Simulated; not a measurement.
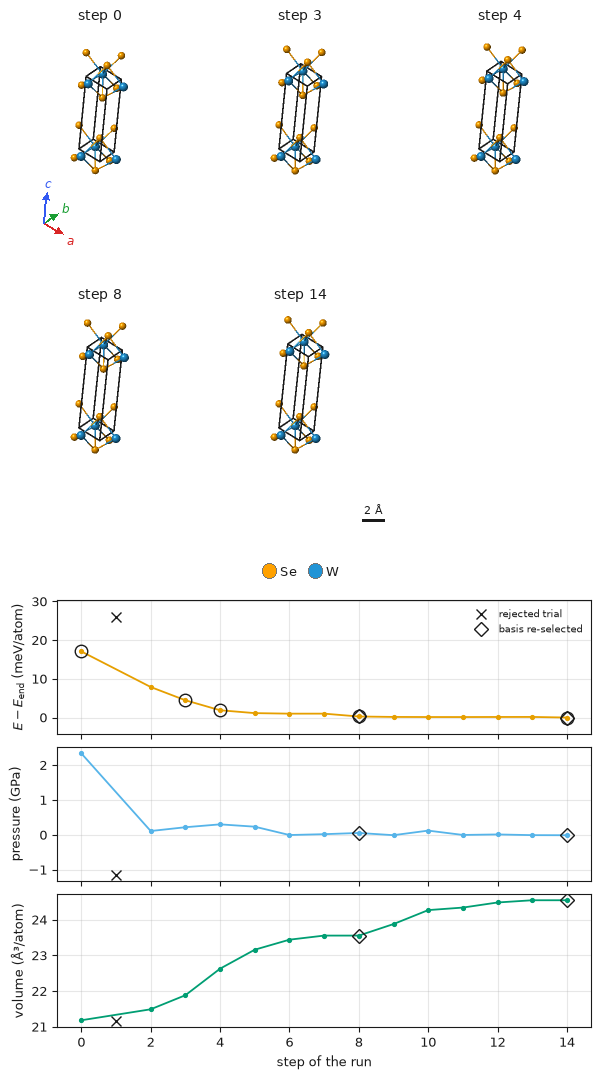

Frames of a relaxation of solid WSe$_{2}$ (a generated structure, set up in R3m), marked on the history of the run. Style: ball-and-stick. Shown: the cell of the calculation, slightly off an axis.

The calculation used an electronic-structure code, DFT, PAW plane waves, PBE.

Input
```yaml
crystal:
  lattice:
    - [3.34335, 0.0, 0.0]
    - [-1.671675, 2.895431, 0.0]
    - [-1.671675, 0.965144, 6.564829]
  atoms:
    - { symbol: Se, position: [0.7497, 0.2503, 0.249] }
    - { symbol: W, position: [0.3333, 0.6667, 0.0] }
    - { symbol: Se, position: [0.5833, 0.4167, 0.75] }
  symmetry: { tolerance: 0.0003 }
kpoints:
  mp_grid: { grid: [6, 6, 6], shift: [0, 0, 0] }
magnetization:
  spin_polarized: false
scf:
  occupations: { method: cold, width: 0.2744 }
hamiltonian:
  pseudopotentials: { kind: paw }
  xc: pbe
basis:
  ecutwfc: 420
  ecutrho_ratio: 8
output:
  forces: true
  stress: true
  eigenvalues: true
relax:
  max_steps: 40
  cell: {}
```

Launched with:
```bash
dft run input.yaml --threads 1 --pin off --max-ram 2560MiB --backend cpu --events-out ev --progress --plain --runs-dir out
```

Q: What happens along the run?

A: The largest moves relative to the cell, 0.25 Å, are those of Se1 and Se3. Se3 goes along [1 −1 3]. W stays in place. The drawn cell changes as follows: a = b 3.343 → 3.320 Å (−0.7 %), c 6.843 → 7.947 Å (+16.1 %), α 75.9° → 77.9°, β 104.1° → 102.1°; the volume changes by +15.9 %. Near-neighbour distances that change, for instance: Se1–W2 2.529 → 2.548 Å. The space group stays R3m (No. 160). After 11 accepted moves (14 points after the start) the energy has fallen by 17.1 meV per atom. Largest force component: 0.54 eV/Å at the start, 0.0062 eV/Å at the end. Pressure: 2.34 GPa at the start and −0.01 GPa at the end. The line search rejected the trial step at point 1 of the run, counted from 0. At 2 points the geometry stayed and the basis and grid were re-selected for the new cell (energy shift of 0.7 meV per atom at most each time). Energy changes below include the shifts from bases selected anew. From step 0 to 3: Se3 moves most (0.04 Å), volume +3.3 %, energy −12.6 meV per atom. From step 3 to 4: Se atoms move most (0.06 Å), volume +3.4 %, energy −2.6 meV per atom. From step 4 to 8: Se atoms move most (0.07 Å), volume +4.1 %, energy −1.6 meV per atom. From step 8 to 14: Se atoms move most (0.07 Å), volume +4.2 %, energy −0.3 meV per atom.

```csv
step,"E − E(0), meV/atom","largest force component, eV/Å","pressure, GPa","volume, Å³/atom",note
0,0.00,0.5435,2.34,21.183,
1,9.01,0.8547,-1.13,21.151,rejected
2,-9.19,0.0252,0.11,21.491,
3,-12.62,0.0296,0.22,21.885,
4,-15.20,0.0407,0.30,22.629,
5,-15.95,0.0379,0.24,23.160,
6,-16.08,0.0027,0.00,23.441,
7,-16.08,0.0044,0.02,23.556,
8,-16.82,0.0037,0.06,23.556,"same geometry, new basis"
9,-16.93,0.0047,-0.01,23.879,
10,-16.96,0.0177,0.12,24.270,
11,-16.96,0.0016,0.00,24.340,
12,-16.94,0.0070,0.01,24.483,
13,-16.93,0.0061,-0.01,24.546,
14,-17.09,0.0062,-0.01,24.546,"same geometry, new basis"
```

Run time: the run behind this (3 atoms in its input) took 2.4 min of wall time on one thread (processor not recorded). The program was a development build.
